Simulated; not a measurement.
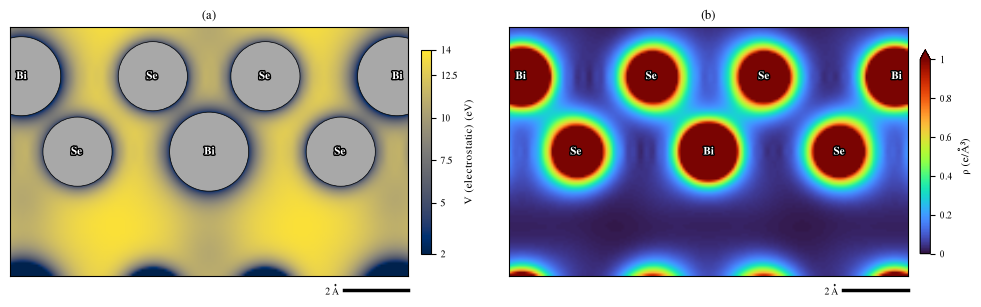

*BiSe₂. (a) electrostatic potential energy of an electron; (b) valence charge density (pseudo) on the (110) plane of the conventional cell. Grey discs cover the atomic cores in the potential map.*

Space group P6₃/mmc; started from the 2H molybdenite_194 prototype, which need not be the ambient phase.

These are results of DFT r2SCAN, scalar-relativistic, plane waves, PAW, not measurements.

The density is the valence pseudo-density of a PAW calculation; it isn't the true density close to the nuclei.

```xyz
6
Lattice="4.0836 0.0000 0.0000 -2.0418 3.5365 0.0000 0.0000 0.0000 11.7449" Properties=species:S:1:pos:R:3 pbc="T T T"
Bi    0.0000    2.3577    2.9362
Bi    2.0418    1.1788    8.8086
Se    0.0000    2.3577    7.0495
Se    2.0418    1.1788    1.1771
Se    0.0000    2.3577   10.5678
Se    2.0418    1.1788    4.6954
```

### Interpret the plot.

The plane passes through Bi and Se nuclei. Bi–Se (2.94 Å): ρ is about 0.29 e/Å³ halfway. Between the atoms the lowest density in this plane is 0.01 e/Å³. Outside the cores the potential energy rises away from the atoms and is highest about 2.6 Å from the nearest atoms; its zero is arbitrary.

The r2SCAN cell relaxation behind this (6 atoms in its input) took 5.9 min (wall time) on one thread of Intel Xeon Platinum 8259CL (Skylake/Cascade Lake), with a peak memory of 1.2 GiB. Command: `dft run input.yaml --threads 1 --pin off --max-ram 2560MiB --backend cpu --events-out ev --progress --plain --runs-dir out`. The host was shared, and the program was a development build.
